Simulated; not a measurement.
# Mending a single-point calculation on Mo

System: Mo (P6₃/mmc, 2 atoms in the cell).
Method of the first run: DFT, PBE, all-electron datasets made for the crystal.

Text and figures count atoms from 1; the logs count them from 0 in places.

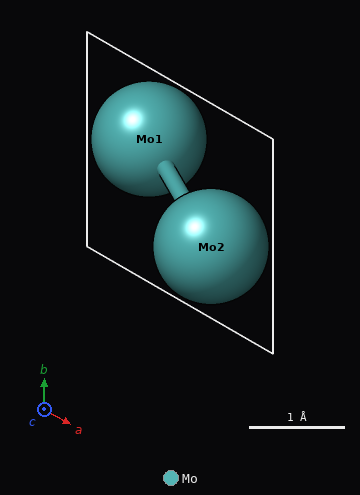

**Figure 1.** The structure (ball-and-stick view of the cell of the calculation, along the c axis; atoms are numbered from 1 in the order of the input).

### Input file, the first run
```yaml
crystal:
  lattice:
    - [2.2603875736, 0.0, 0.0]
    - [-1.1301937868, 1.9575530612, 0.0]
    - [0.0, 0.0, 3.6415675568]
  atoms:
    - { symbol: Mo, position: [0.3333333333, 0.6666666667, 0.25] }
    - { symbol: Mo, position: [0.6666666667, 0.3333333333, 0.75] }
kpoints:
  mp_grid: { grid: [0, 15, 8] }
scf:
  occupations: { method: fermi_dirac, width: 0.08 }
  max_iter: 75
hamiltonian:
  xc: pbe
  pseudopotentials: { kind: all_electron, datasets: crystal }
output:
  forces: true
  stress: true
  eigenvalues: true
```

Launched with:
```bash
dft run input.yaml --threads 1 --pin off --max-ram 2048MiB --backend cpu --events-out ev --progress --plain --runs-dir out
```

Hardware: 1 thread of Arm Neoverse V1, 24 GiB of memory available, shared host.

### Output (the first run)
```
Error: invalid value for `kpoints.mp_grid.grid`: each dimension must be in 1..=255
```

Q: What should be changed in this input?

A: A setting was made wrong on purpose: a mesh with a zero or a mesh and a spacing (`kpoints.mp_grid.grid`). The program refused the input: “invalid value for `kpoints.mp_grid.grid`: each dimension must be in 1..=255”

A run of the same system that converges differs from this input as follows (lines with − go, lines with + come):
```diff
-  mp_grid: { grid: [0, 15, 8] }
+  mp_grid: { grid: [15, 15, 8] }
-  max_iter: 75
```

### Output, shortened to warnings, some set-up lines, iterations and results (the second run)
```
Basis set: ecut = 420 eV, 313 PW (Γ), exchange–correlation on 32×32×50 points (8 copies of the dense FFT grid, shifted against one another)
Symmetry: 24 space group operations
k-points: 135 of 1800
Initial density: superposition of atomic densities (neutral atoms: chi_scale 0, normalization atom)
[...]
SCF iter   1: F=—  HF=-220337.290657 eV  |F-HF|=—  |Δ(HF+E_count)|=         —  Δρ=6.03e-2  dr2=2.83e-1  ethr=8.20e-4  ⟨swp⟩=3.8  Hψ=16942  notcnv=0
SCF iter   2: F=—  HF=-220337.343430 eV  |F-HF|=—  |Δ(HF+E_count)|=   5.28e-2  Δρ=3.32e-2  dr2=6.29e-2  ethr=8.20e-4  ⟨swp⟩=2.1  Hψ=5692  notcnv=0
SCF iter   3: F=—  HF=-220337.418472 eV  |F-HF|=—  |Δ(HF+E_count)|=   7.50e-2  Δρ=5.59e-3  dr2=1.27e-3  ethr=4.46e-6  ⟨swp⟩=2.3  Hψ=13755  notcnv=0  defer=1
SCF iter   4: F=—  HF=-220337.418857 eV  |F-HF|=—  |Δ(HF+E_count)|=   3.86e-4  Δρ=1.37e-3  dr2=2.11e-4  ethr=4.46e-6  ⟨swp⟩=2.0  Hψ=4823  notcnv=0
SCF iter   5: F=—  HF=-220337.420248 eV  |F-HF|=—  |Δ(HF+E_count)|=   1.39e-3  Δρ=6.45e-4  dr2=1.19e-5  ethr=7.54e-7  ⟨swp⟩=3.0  Hψ=7364  notcnv=0
SCF iter   6: F=—  HF=-220337.420248 eV  |F-HF|=—  |Δ(HF+E_count)|=   1.43e-8  Δρ=1.35e-4  dr2=1.03e-6  ethr=4.26e-8  ⟨swp⟩=3.0  Hψ=6048  notcnv=0
SCF iter   7: F=-220337.420248 eV  HF=-220337.420248 eV  |F-HF|=5.88e-9  |Δ(HF+E_count)|=   2.25e-7  Δρ=1.71e-5  dr2=1.28e-8  ethr=3.68e-9  ⟨swp⟩=3.0  Hψ=5706  notcnv=0
SCF 1 converged in 7 iterations: F = -220337.420254 eV  dr2 = 1.28e-8
  Residual-converged pass: ⟨swp⟩=3.0  Hψ=5835  notcnv=0  max |occ|·‖R‖ = 5.2e-6 eV (tolerance 5.3e-6 eV)  dr2=1.30e-8  dr2_onsite=1.06e-8  max |Δocc| = 2.5e-10
SCF converged after 7 iterations
Free energy (F): -220337.420254 eV
Harris-Foulkes:  -220337.420254 eV  (|F-HF|=5.88e-9)
Internal energy: -220337.391135 eV  (E = F + TS)
E sigma→0 (E₀):  -220337.405694 eV
Entropy (-TS):   -0.029119 eV (-14.560 meV/atom)
Past the cutoff: the bands carry plane waves up to 1.75 times it, of which those up to 1.5 times it add -0.000522 eV an atom, each by itself; the spheres take 0.000167 eV an atom off the energy for waves past 1.75 times it
By the cutoff:   a pressure is off by up to 0.008 GPa (1.2 times the spheres' own share and the shells' term, over an atom's volume, and 0.004 GPa: a bound that held against runs at twice the plane waves)
Past the cutoffs: a stress includes 0.0019 GPa for waves and charges beyond them, in addition to the slope of what the spheres take
In the spheres:  the bands' charges fall short by 7.9e-8 e at most (sound up to 1e-3)
Fermi energy:    47.328819 eV
--- Per-component energies (eV) ---
  E_band       = 587.582096
  E_kinetic    = 982.699187
  E_local      = -262.300503  (includes V_loc(G=0)·N_el)
  E_nonlocal   = 33.660092
  E_hartree    = 332.949949
  E_xc         = -371.624690
  E_vxc        = -485.697829  (∫ρ·V_xc dr)
  E_paw        = -221465.597468  (= ΣΔE_a)
  E_vpaw       = -4825.480465  (= ΣTr[D̂ρ^β])
  E_ewald      = -4065.977800
  E_smearing   = -0.029119  (= −TS)
  E_closure    = 4478.800097  (closes the sum)
  Σ components = -220337.420254   (vs F -220337.420254, Δ=0.00e0)
  The terms above E_closure are by the made datasets' own strengths, without shells solved beside the bands.
--- Forces (eV/Å), atoms counted from 1 ---
  atom   1  Mo     0.00000000    -0.00000000     0.00000000
  atom   2  Mo     0.00000000     0.00000000     0.00000000
  max |Σ_I F_I| component: 1.85e-17 eV/Å
--- Stress (GPa, compression-positive) ---
      613.470220      -0.000000       0.000000
        0.000000     613.470220       0.000000
        0.000000       0.000000     613.031912
  P = ⅓ Tr σ = 613.3241 GPa (6133.241 kbar)
```

### The two runs side by side

| quantity | the first run | the second run |
| --- | --- | --- |
| outcome | refused | converged |
| free energy per atom (eV) | – | −110168.7101 |
| pressure (GPa) | – | 613.32 |
| volume per atom (Å³) | – | 8.06 |
| largest force (eV/Å) | – | 0.000 |
| SCF iterations | – | 7 |
| irreducible k-points | – | 135 |
| plane waves at Γ | – | 313 |

Notes on the second run: The cell is under a pressure of 613 GPa at this level, so it is not at its volume of zero pressure.
